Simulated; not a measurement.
# Run report: CaZn$_{3}$, density-of-states calculation

The run: density-of-states calculation of CaZn$_{3}$ (Pm-3m, 4 atoms in the cell). Method and program: DFT with PBE0, PAW plane waves, no spin polarisation.

The structure is a generated one, with these elements put on the sites of a known structure type; it need not be a known phase. Figures and captions count atoms from 1; the log counts them from 0 in places.

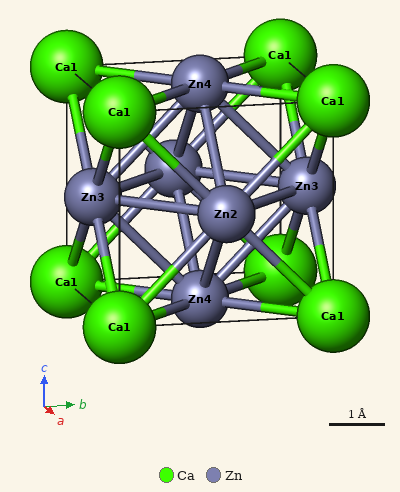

*The input geometry (ball-and-stick view of the cell of the calculation, seen slightly off an axis; atoms are numbered from 1 in the order of the input).*

Near neighbours in the crystal (not all of them lie inside the picture): Ca has 12 Zn at 2.86 Å; Zn has 4 Ca at 2.86 Å and 8 Zn at 2.86 Å.

**Key numbers**

- outcome: converged
- space group (tolerance 0.01 Å): Pm-3m (221)
- electrons treated: 46
- free energy: −11774.1984 eV
- Fermi energy: 10.761 eV
- pressure: 14.58 GPa
- electronic character: metal
- largest force (length of the vector): under 0.001 eV/Å
- hardware: 2 threads of Intel Xeon @ 2.50GHz (Skylake/Cascade Lake), 64 GiB of memory available, shared host
- wall time: 25 s (CPU time 47 s)
- peak memory: 0.65 GiB

**Notes**

Warnings of the run: the exchange loop's threshold is looser than advised for the stress; the SCF threshold is looser than advised for the printed stress. The k-point mesh may be coarse for a cell of this size, so the results may not be converged.

**Input file**
```yaml
crystal:
  lattice:
    - [4.050686, 0.0, 0.0]
    - [0.0, 4.050686, 0.0]
    - [0.0, 0.0, 4.050686]
  atoms:
    - { symbol: Ca, position: [0.0, 0.0, 0.0] }
    - { symbol: Zn, position: [0.0, 0.5, 0.5] }
    - { symbol: Zn, position: [0.5, 0.0, 0.5] }
    - { symbol: Zn, position: [0.5, 0.5, 0.0] }
  symmetry: { tolerance: 0.0003 }
kpoints:
  mp_grid: { grid: [3, 3, 3], shift: [0, 0, 0] }
magnetization:
  spin_polarized: false
scf:
  occupations: { method: fermi_dirac }
hamiltonian:
  pseudopotentials: { kind: paw }
  xc: pbe0
basis:
  ecutwfc: 420
  fft_grid_basis: typed
output:
  forces: true
  stress: true
  eigenvalues: true
  bader: true
  populations: true
  elf: true
  write_potential: true
  volumetric_format: npy
  dos:
    e_range: [-12, 8]
    de: 0.05
    projected: { site_lists: { Ca: [Ca], Zn: [Zn] } }
  write_density: true
```

Command:
```bash
dft run input.yaml --threads 2 --pin off --max-ram 5120MiB --backend cpu --events-out ev --progress --plain --runs-dir out
```

**The program's output**
```
Warning: output.stress: scf.convergence.dr2_threshold = 1e-7 eV (the SCF's general default) is looser than the 4e-10 eV advised for a printed stress (1e-10 eV for each atom of the cell: 4). What an SCF threshold leaves in a stress goes as its square root, and in the free energy as the threshold itself, and one threshold admits the most on a small cell: of the crystals measured, under no hybrid functional and no lock of the moments, on runs that ended without the residual-converged pass, on stresses that held no estimate of that error, the worst erred by over 100 MPa in a component at 1e-7 eV an atom and by under 5 at 1e-10. Set scf.convergence.dr2_threshold to 4e-10 eV or tighter. The threshold is an SCF's pass mark: one that does not reach it within its budget of iterations ends unconverged, or closes short of it on a stop that the run arms, and scf.convergence.dr2_threshold's page says what that costs each kind of run
Warning: output.stress: scf.exx.energy_threshold = 1e-6 eV is looser than the 4e-8 eV advised for a stress under a hybrid functional (1e-8 eV for each atom of the cell: 4). Every SCF of the exchange loop can meet its threshold on dr2 while the loop round them stops early: no threshold on dr2 bounds what that leaves in the stress. Set scf.exx.energy_threshold to 4e-8 eV or tighter. The threshold is the loop's pass mark: a loop that does not reach it within its budget of cycles ends unconverged, and scf.exx.energy_threshold's page has the law
Engine: dft, x86_64-unknown-linux-gnu
Pseudopotentials: kind: paw
Pseudopotential: Ca, paw, valence charge 10, recommended cutoff 420 eV (normal), Ca.paw
Pseudopotential: Zn, paw, valence charge 12, recommended cutoff 420 eV (normal), Zn.paw
Functional definition: PBE0
  parameter a = 0.25
  parameter kappa = 0.804
  parameter beta = 0.06672455060314922
  exchange = (1 - a)*pbe_x(kappa = kappa, mu = beta*pi^2/3) + a*exact_x
  correlation = pbe_c(beta = beta)
Crystal: 4 atoms, lattice volume = 66.464 Å³
Basis set: ecut = 420 eV, 1309 PW (Γ), exchange–correlation on 60×60×60 points (8 copies of the dense FFT grid, shifted against one another)
Bands: 28, of which v1, the nominal top of the filled ones, is band 23 counted from 1 (22 counted from 0)
Symmetry: 48 space group operations
Space group: Pm-3m (ITA 221), of the structure as read, at distance tolerance 1.2e-3 Å
k-points: 4 of 27
Non-local potential: Ca, projectors of the file, l = 0: 3, l = 1: 2, l = 2: 2
Non-local potential: Zn, projectors of the file, l = 0: 2, l = 1: 2, l = 2: 3, l = 3: 1
PAW form: soft (Blöchl's): semilocal exchange-correlation on the pseudo side does not see the compensation charge
PAW frozen core: Ca, regenerated for the run's functional, and the local potential with it (the file was generated under x = pbe(κ = 0.804, μ = 0.2195149727645171), c = pbe(β = 0.06672455060314922))
PAW frozen core: Zn, regenerated for the run's functional, and the local potential with it (the file was generated under x = pbe(κ = 0.804, μ = 0.2195149727645171), c = pbe(β = 0.06672455060314922))
PAW one-centre angular grid: Ca, 110 points (default); XC on 64 Gauss nodes
PAW one-centre angular grid: Zn, 590 points (default); XC on 64 Gauss nodes
Initial density: superposition of atomic densities (neutral atoms: chi_scale 0, normalization atom), corrected by the library's trained network
Initial wavefunctions: pseudopotential atomic-orbital guess
Functional: x = pbe(κ = 0.804, μ = 0.2195149727645171), c = pbe(β = 0.06672455060314922), warm-up for x = 0.75 pbe(κ = 0.804, μ = 0.2195149727645171) + 0.25 exact, c = pbe(β = 0.06672455060314922)
SCF iter   1: F=—  HF=-11773.619357 eV  |F-HF|=—  |Δ(HF+E_count)|=         —  Δρ=5.21e-3  dr2=3.21e-2  ethr=1.77e-3  ⟨swp⟩=11.5  Hψ=554  notcnv=0
preconditioner: auto → Kerker (q_TF=auto, 2.566 Å⁻¹)  [metal: Δε(μ)=0.222 eV  Ē_g=11.394 eV  σ=0.100 eV  W_gap=0.49  n_scr=18 (ndim 8)  ℏωp=30.2 eV  f_vac=0.000  D(μ)=4.04/eV (n_scr^D=32)]
SCF iter   2: F=—  HF=-11773.613923 eV  |F-HF|=—  |Δ(HF+E_count)|=   5.43e-3  Δρ=2.97e-3  dr2=1.67e-2  ethr=6.99e-5  ⟨swp⟩=5.2  Hψ=274  notcnv=0  defer=1
SCF iter   3: F=—  HF=-11773.610528 eV  |F-HF|=—  |Δ(HF+E_count)|=   3.39e-3  Δρ=1.95e-3  dr2=4.36e-3  ethr=3.62e-5  ⟨swp⟩=3.5  Hψ=246  notcnv=0
iter 4 solved again at ethr=2.38e-7 eV; its pass at ethr=9.47e-6 eV (dr2=1.10e-4 eV) is discarded
SCF iter   4: F=—  HF=-11773.608607 eV  |F-HF|=—  |Δ(HF+E_count)|=   1.92e-3  Δρ=4.79e-4  dr2=1.06e-4  ethr=2.38e-7  ⟨swp⟩=3.5  Hψ=537  notcnv=0
SCF iter   5: F=—  HF=-11773.608595 eV  |F-HF|=—  |Δ(HF+E_count)|=   1.19e-5  Δρ=1.27e-4  dr2=2.80e-5  ethr=2.30e-7  ⟨swp⟩=4.2  Hψ=251  notcnv=0
SCF iter   6: F=—  HF=-11773.608588 eV  |F-HF|=—  |Δ(HF+E_count)|=   6.57e-6  Δρ=5.77e-5  dr2=1.99e-6  ethr=6.08e-8  ⟨swp⟩=4.0  Hψ=243  notcnv=0
SCF iter   7: F=—  HF=-11773.608589 eV  |F-HF|=—  |Δ(HF+E_count)|=   8.60e-7  Δρ=1.71e-5  dr2=1.93e-7  ethr=4.33e-9  ⟨swp⟩=4.5  Hψ=314  notcnv=0
SCF iter   8: F=—  HF=-11773.608589 eV  |F-HF|=—  |Δ(HF+E_count)|=   2.17e-8  Δρ=4.98e-6  dr2=1.83e-8  ethr=4.21e-10  ⟨swp⟩=3.5  Hψ=291  notcnv=0
SCF iter   9: F=—  HF=-11773.608589 eV  |F-HF|=—  |Δ(HF+E_count)|=   1.46e-9  Δρ=3.27e-6  dr2=3.33e-9  ethr=3.98e-11  ⟨swp⟩=4.0  Hψ=345  notcnv=0
SCF iter  10: F=-11773.608589 eV  HF=-11773.608589 eV  |F-HF|=4.33e-10  |Δ(HF+E_count)|=  2.15e-10  Δρ=1.16e-6  dr2=4.51e-10  ethr=7.23e-12  ⟨swp⟩=2.0  Hψ=210  notcnv=0
SCF 1 converged in 10 iterations: F = -11773.608589 eV  dr2 = 4.51e-10
  greatest PAW one-centre occupation: 0.995 electrons in one spin orbital (limit 2), on the Ca atom at site 0 (counted from 0), in its partial waves of l = 0
Initial density: handed on by an earlier stage of this run
Initial wavefunctions: those handed on with the density
Functional: x = 0.75 pbe(κ = 0.804, μ = 0.2195149727645171) + 0.25 exact, c = pbe(β = 0.06672455060314922)
Frozen-core exchange: fock
iter 1 solved again at ethr=5.56e-4 eV; its pass at ethr=1.00e-1 eV (dr2=2.56e-1 eV) is discarded
SCF iter   1: F=—  HF=-11774.258723 eV  |F-HF|=—  |Δ(HF+E_count)|=         —  Δρ=2.83e-2  dr2=2.92e-1  ethr=5.56e-4  ⟨swp⟩=4.5  Hψ=524  notcnv=0
preconditioner: auto → none  [insulator: Δε(μ)=0.609 eV  Ē_g=14.972 eV  σ=0.100 eV  W_gap=0.80  n_scr=18 (ndim 8)  ℏωp=30.2 eV  f_vac=0.000  D(μ)=1.88/eV (n_scr^D=18)]
SCF iter   2: F=—  HF=-11774.170934 eV  |F-HF|=—  |Δ(HF+E_count)|=   8.78e-2  Δρ=4.88e-3  dr2=1.91e-2  ethr=5.56e-4  ⟨swp⟩=4.0  Hψ=386  notcnv=0
SCF iter   3: F=—  HF=-11774.150714 eV  |F-HF|=—  |Δ(HF+E_count)|=   2.02e-2  Δρ=3.91e-3  dr2=9.86e-3  ethr=3.12e-5  ⟨swp⟩=4.0  Hψ=374  notcnv=0
SCF iter   4: F=—  HF=-11774.150250 eV  |F-HF|=—  |Δ(HF+E_count)|=   4.64e-4  Δρ=4.87e-4  dr2=5.44e-3  ethr=9.54e-6  ⟨swp⟩=2.2  Hψ=210  notcnv=0
SCF iter   5: F=—  HF=-11774.199529 eV  |F-HF|=—  |Δ(HF+E_count)|=   4.93e-2  Δρ=2.70e-3  dr2=2.47e-3  ethr=1.59e-7  ⟨swp⟩=6.0  Hψ=497  notcnv=0
SCF iter   6: F=—  HF=-11774.198602 eV  |F-HF|=—  |Δ(HF+E_count)|=   9.26e-4  Δρ=1.39e-4  dr2=8.86e-5  ethr=1.59e-7  ⟨swp⟩=4.8  Hψ=368  notcnv=0
SCF iter   7: F=-11774.199228 eV  HF=-11774.199266 eV  |F-HF|=3.78e-5  |Δ(HF+E_count)|=   6.63e-4  Δρ=3.60e-4  dr2=4.26e-5  ethr=1.59e-8  ⟨swp⟩=5.2  Hψ=424  notcnv=0
SCF 2 stopped early in 7 iterations: F = -11774.199228 eV  dr2 = 4.26e-5
  greatest PAW one-centre occupation: 0.996 electrons in one spin orbital (limit 2), on the Ca atom at site 0 (counted from 0), in its partial waves of l = 0
hybrid outer 1: dexx = +5.346e-2 eV, tail = 2.61e-4 eV
Frozen-core exchange: fock
SCF iter   1: F=—  HF=-11774.198334 eV  |F-HF|=—  |Δ(HF+E_count)|=         —  Δρ=3.60e-5  dr2=3.79e-6  ethr=2.83e-6  ⟨swp⟩=3.2  Hψ=236  notcnv=0
preconditioner: auto → none  [insulator: Δε(μ)=0.921 eV  Ē_g=14.581 eV  σ=0.100 eV  W_gap=0.81  n_scr=18 (ndim 8)  ℏωp=30.2 eV  f_vac=0.000  D(μ)=1.82/eV (n_scr^D=18)]
SCF iter   2: F=—  HF=-11774.198343 eV  |F-HF|=—  |Δ(HF+E_count)|=   9.17e-6  Δρ=4.98e-5  dr2=4.30e-6  ethr=1.44e-9  ⟨swp⟩=5.2  Hψ=434  notcnv=0
SCF iter   3: F=—  HF=-11774.198342 eV  |F-HF|=—  |Δ(HF+E_count)|=   4.00e-7  Δρ=2.21e-5  dr2=3.33e-6  ethr=1.44e-9  ⟨swp⟩=3.0  Hψ=250  notcnv=0
SCF iter   4: F=—  HF=-11774.198384 eV  |F-HF|=—  |Δ(HF+E_count)|=   4.12e-5  Δρ=1.75e-5  dr2=1.80e-7  ethr=3.26e-10  ⟨swp⟩=5.0  Hψ=425  notcnv=0
SCF iter   5: F=—  HF=-11774.198383 eV  |F-HF|=—  |Δ(HF+E_count)|=   1.53e-7  Δρ=6.60e-6  dr2=7.46e-8  ethr=2.80e-10  ⟨swp⟩=3.8  Hψ=277  notcnv=0
SCF iter   6: F=—  HF=-11774.198383 eV  |F-HF|=—  |Δ(HF+E_count)|=   6.93e-8  Δρ=3.46e-6  dr2=4.99e-8  ethr=6.01e-11  ⟨swp⟩=4.0  Hψ=316  notcnv=0
SCF iter   7: F=—  HF=-11774.198383 eV  |F-HF|=—  |Δ(HF+E_count)|=   7.92e-9  Δρ=1.44e-7  dr2=4.38e-8  ethr=1.21e-11  ⟨swp⟩=3.0  Hψ=294  notcnv=0
SCF iter   8: F=-11774.198384 eV  HF=-11774.198384 eV  |F-HF|=8.73e-9  |Δ(HF+E_count)|=   3.08e-7  Δρ=4.38e-6  dr2=8.68e-9  ethr=1.00e-12  ⟨swp⟩=6.0  Hψ=461  notcnv=0
SCF 3 converged in 8 iterations: F = -11774.198384 eV  dr2 = 8.68e-9
  Residual-converged pass: ⟨swp⟩=1.8  Hψ=128  notcnv=0  max |occ|·‖R‖ = 2.0e-6 eV (tolerance 2.4e-6 eV)  dr2=8.68e-9  dr2_onsite=4.16e-9  max |Δocc| = 2.2e-13
hybrid outer 2: dexx = +6.081e-6 eV, tail = 9.88e-8 eV, Δε = 8.92e-3 eV (about 2.47e-4 eV left of the loop's levels)
Frozen-core exchange: fock
SCF iter   1: F=—  HF=-11774.198383 eV  |F-HF|=—  |Δ(HF+E_count)|=         —  Δρ=2.60e-6  dr2=4.06e-9  ethr=1.07e-9  ⟨swp⟩=6.2  Hψ=265  notcnv=0
preconditioner: auto → none  [insulator: Δε(μ)=0.922 eV  Ē_g=14.583 eV  σ=0.100 eV  W_gap=0.81  n_scr=18 (ndim 8)  ℏωp=30.2 eV  f_vac=0.000  D(μ)=1.82/eV (n_scr^D=18)]
SCF iter   2: F=-11774.198383 eV  HF=-11774.198383 eV  |F-HF|=1.85e-9  |Δ(HF+E_count)|=   2.36e-9  Δρ=3.33e-6  dr2=4.82e-9  ethr=8.29e-12  ⟨swp⟩=4.0  Hψ=364  notcnv=0
SCF 4 converged in 2 iterations: F = -11774.198383 eV  dr2 = 4.82e-9
  Residual-converged pass: ⟨swp⟩=2.5  Hψ=184  notcnv=0  max |occ|·‖R‖ = 2.0e-6 eV (tolerance 2.4e-6 eV)  dr2=4.82e-9  dr2_onsite=6.76e-9  max |Δocc| = 1.1e-13
```

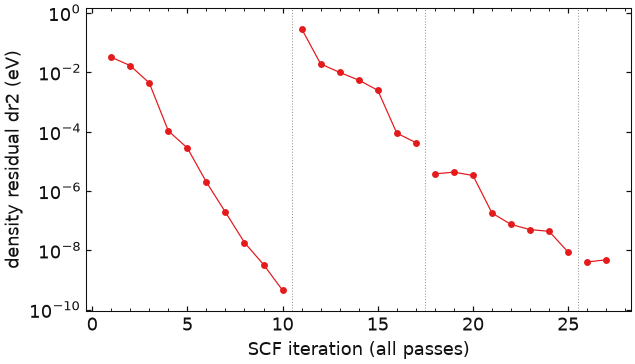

*Convergence of the self-consistent field: density residual dr2 against the SCF iteration. The run starts with a semilocal functional; after that each stretch between dotted lines is one SCF of the hybrid functional between two exact rebuilds of the exchange operator by the outer loop. Early passes are stopped at a loose threshold.*

The passes take 10, 7, 8 and 2 iterations.

```
hybrid outer 3: dexx = +1.953e-9 eV, tail = 2.32e-8 eV, Δε = 1.29e-4 eV (about 8.84e-5 eV left of the loop's levels), ΔF = 1.84e-29 eV/Å (tail inf)
hybrid SCF converged: 3 outer / 17 inner (+10 warm-up), last move |dexx| = 1.95e-9 eV, tail = 2.32e-8 eV
Stability not checked: this state was not tested for a lower state beside it, because the functional holds exact exchange (a hybrid, or Hartree-Fock), whose exchange loop this test does not read (fock_operator; see scf.lower_state_search)
Free energy (F): -11774.198383 eV
Frozen-core exchange: fock
Harris-Foulkes:  -11774.198383 eV  (|F-HF|=1.85e-9)
Internal energy: -11774.139595 eV  (E = F + TS)
E sigma→0 (E₀):  -11774.168989 eV
Entropy (-TS):   -0.058788 eV (-14.697 meV/atom)
Fermi energy:    10.760755 eV
--- Per-component energies (eV) ---
  E_band       = -61.799151
  E_kinetic    = 678.209735
  E_local      = -5353.434183  (includes V_loc(G=0)·N_el)
  E_nonlocal   = 1907.141561
  E_hartree    = 2210.263046
  E_xc         = -424.439270
  E_vxc        = -255.988299  (∫ρ·V_xc dr)
  E_exx        = -171.761169  (= α·E_x^exact, valence–valence)
  E_paw        = -6298.719011  (= ΣΔE_a)
  E_vpaw       = -1114.737048  (= ΣTr[D̂ρ^β])
  E_aug_tail   = -0.001135  (compensation charges beyond the density's cutoff)
  E_ewald      = -4322.994846
  E_core_change = 1.595678  (= ΣΔE_core)
  E_smearing   = -0.058788  (= −TS)
  E_closure    = 0.000000  (closes the sum)
  Σ components = -11774.198383   (vs F -11774.198383, Δ=0.00e0)
--- Forces (eV/Å), atoms counted from 1 ---
  atom   1  Ca     0.00000000    -0.00000000    -0.00000000
  atom   2  Zn     0.00000000     0.00000000     0.00000000
  atom   3  Zn     0.00000000    -0.00000000    -0.00000000
  atom   4  Zn    -0.00000000     0.00000000     0.00000000
  max |Σ_I F_I| component: 1.29e-29 eV/Å
--- Stress (GPa, compression-positive) ---
       14.584431       0.000000       0.000000
        0.000000      14.584431       0.000000
        0.000000       0.000000      14.584431
  P = ⅓ Tr σ = 14.5844 GPa (145.844 kbar)
--- Band table (eV) ---
  k-point 0: bands = ["-33.0490", "-12.7084", "-12.7084", "-12.7084", "0.1033", "0.3954", "0.3954", "0.3954", "0.4816", "0.4816", "0.5892", "0.9656", "0.9656", "0.9656", "1.1760", "1.1760", "1.3223", "1.4069", "1.4069", "1.4069", "10.3038", "10.3038", "11.5421", "11.5421", "11.5421", "16.6570", "16.6570", "16.6570"]
  k-point 1: bands = ["-33.0447", "-12.8028", "-12.7057", "-12.7057", "0.4390", "0.4615", "0.5766", "0.5957", "0.5957", "0.6870", "0.9038", "0.9782", "0.9782", "0.9885", "1.1371", "1.1371", "1.1650", "1.2126", "1.4067", "1.7552", "5.5163", "11.5350", "11.7966", "11.7966", "14.8278", "15.0517", "15.7169", "15.7169"]
  k-point 2: bands = ["-33.0410", "-12.7925", "-12.7840", "-12.7030", "0.5401", "0.5742", "0.6953", "0.6983", "0.7088", "0.8323", "0.8408", "0.8825", "0.9117", "1.0412", "1.0472", "1.0527", "1.0818", "1.1680", "1.2308", "2.8622", "6.5285", "6.6395", "10.0843", "12.5832", "13.9569", "14.7583", "16.3927", "17.0167"]
  k-point 3: bands = ["-33.0376", "-12.7827", "-12.7702", "-12.7702", "0.4428", "0.5797", "0.5797", "0.6203", "0.7448", "0.7448", "0.8409", "0.8838", "1.0185", "1.0185", "1.0525", "1.0525", "1.1519", "1.1519", "1.3423", "3.9728", "7.4095", "7.4095", "8.3201", "10.6129", "10.6129", "13.0198", "17.5526", "17.5526"]
--- Löwdin populations: 4 sites ---
  site symbol       q [e]
     0     Ca      9.1463
     1     Zn     11.5360
     2     Zn     11.5360
     3     Zn     11.5360
  spilling = 0.048818 (of n_electrons = 46.000000)
--- Bader charges: 4 sites ---
  site symbol  charge [e]  shift [e]
     0     Ca      1.1809     0.0001
     1     Zn     -0.3937     0.0000
     2     Zn     -0.3936     0.0000
     3     Zn     -0.3936     0.0000
  estimated error of the sums over rays = 2.1e-4 e
```

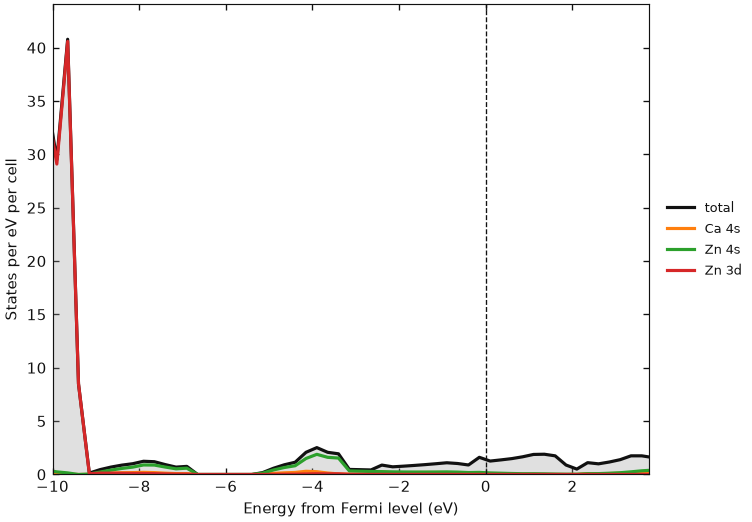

*Density of states (projected on Löwdin-orthogonalised atomic shells), with energies from the Fermi level.*

There are states at the Fermi level: a metal at this level of theory.

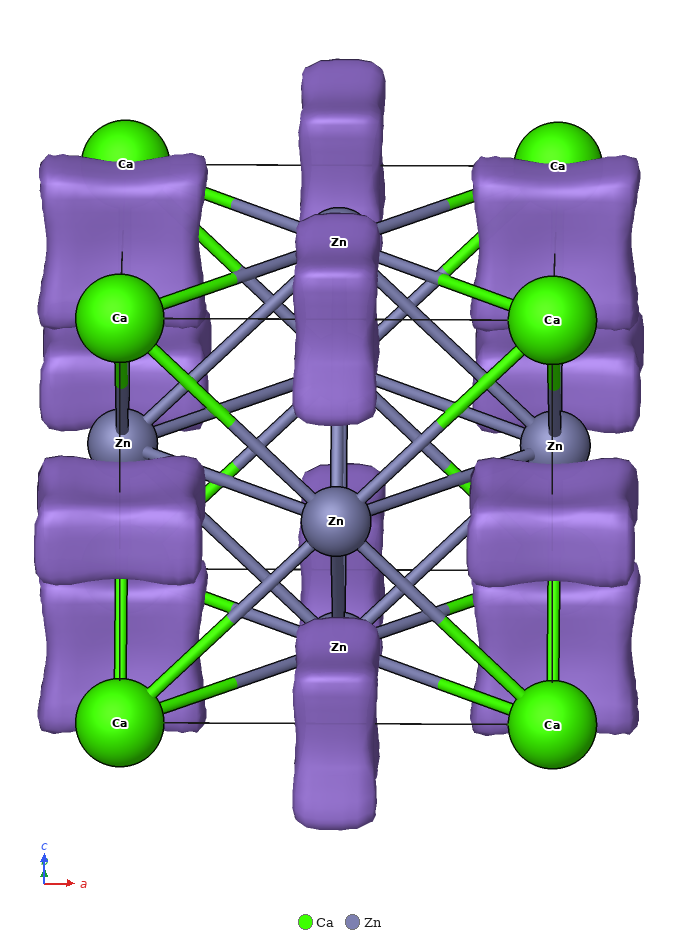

*Isosurface of the electron localisation function at 0.4 (purple), seen at an oblique angle. Core shells and regions of very low density are left out. Sticks mark near contacts. The outline is the cell set on symmetry axes.*

Along the contacts the grid gives the following. Ca–Zn (2.86 Å): the ELF is about 0.15 at the midpoint (no shared electron pair). Zn–Zn (2.86 Å): the ELF is about 0.35 at the midpoint; no shared electron pair. The fields are those of the smooth PAW valence density.

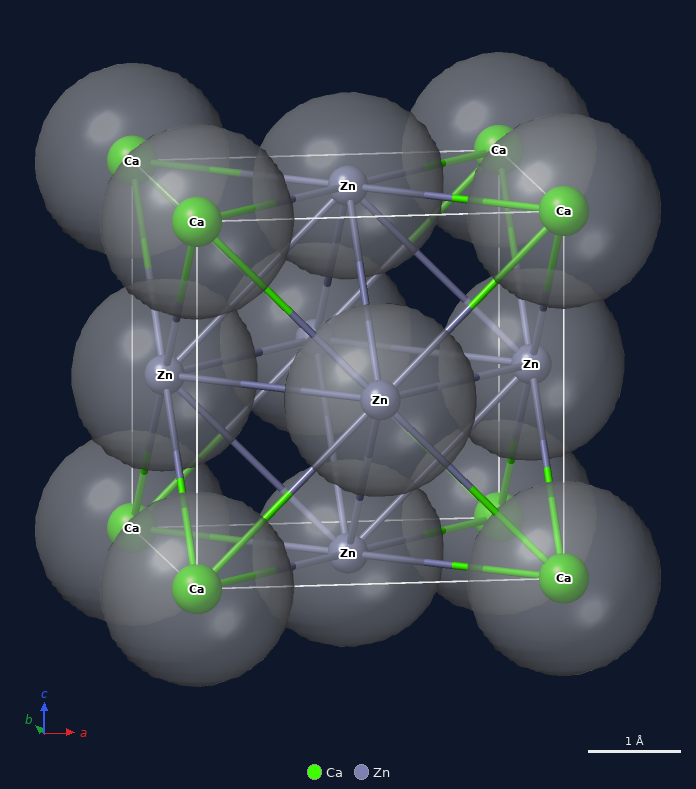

*Isosurface of the valence charge density (pseudo) at 0.3 e/Å³ (grey), seen slightly off an axis. Sticks mark near contacts. The outline is the cell set on symmetry axes.*

At this value the density breaks into separate islands; it holds about 80 % of the electrons treated as valence (semicore included). It is pinched off along the Ca–Zn (2.86 Å) and Zn–Zn (2.86 Å) contacts. On the grid the lowest density along these lines, outside the cores, is 0.14 e/Å³ (Ca–Zn, 2.86 Å) and 0.18 e/Å³ (Zn–Zn, 2.86 Å).
